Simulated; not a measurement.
**SiGe: density, localisation and related maps**

```
CELL_PARAMETERS angstrom
2.85938 -2.85938 0.00000
2.85938 2.85938 0.00000
0.00000 0.00000 5.54466
ATOMIC_POSITIONS crystal
Ge 0.00000 0.00000 0.00000
Ge 0.50000 0.50000 0.50000
Si 0.00000 0.50000 0.25000
Si 0.50000 0.00000 0.75000
```

Space group I-4m2; started from the zincblende prototype, which need not be the ambient phase; changed on purpose from its base cell (biaxial xy strain +3.1%); computed pressure about −4 GPa in this cell.

Theory: DFT, HSE06, plane waves, PAW.

Core electrons are frozen (PAW), and the valence fields are smoothed inside the atomic spheres.

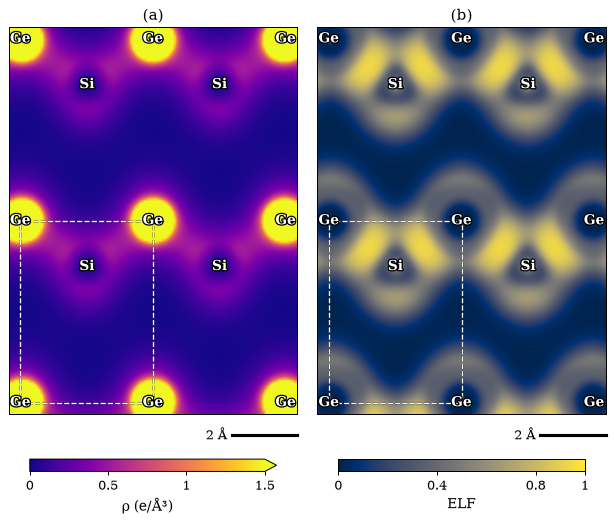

Figure 1. (a) valence charge density (pseudo); (b) ELF on the (010) plane of the conventional cell.

Describe what can be read from this map.

The plane passes through Ge and Si nuclei. Si–Ge (2.45 Å): ρ at the midpoint is about 0.52 e/Å³; the ELF peaks at about 0.95 between the atoms (a covalent bond). Between the atoms the lowest density in this plane is 0.02 e/Å³.

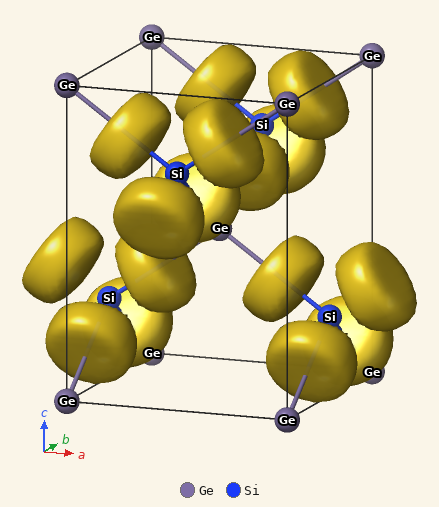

Figure 2. Isosurface of the ELF at 0.7 (yellow), seen at an oblique angle. Only the valence region is drawn (cores and ρ < 0.01 e/Å³ removed). Sticks mark near contacts.

Identify the bonds, lone pairs and shells in this picture.

The ELF exceeds this value in eight regions between bonded Ge–Si atoms (shared pairs), counted in one cell of 4 atoms. Regions shared between cells count once.

Metal or insulator at this level of theory?

It is gapped, with a Kohn–Sham gap of 0.85 eV at the computed k-points (the band edges may lie off the mesh, which would make the gap smaller).

Run time: the HSE06 single point behind this (2 atoms in its input) took 42 s of wall time on 4 threads (processor not recorded). Launch command: `dft run input.yaml --threads 4 --pin off --max-ram 3686MiB --backend cpu --events-out ev --progress --plain --runs-dir out`. The program was a development build.
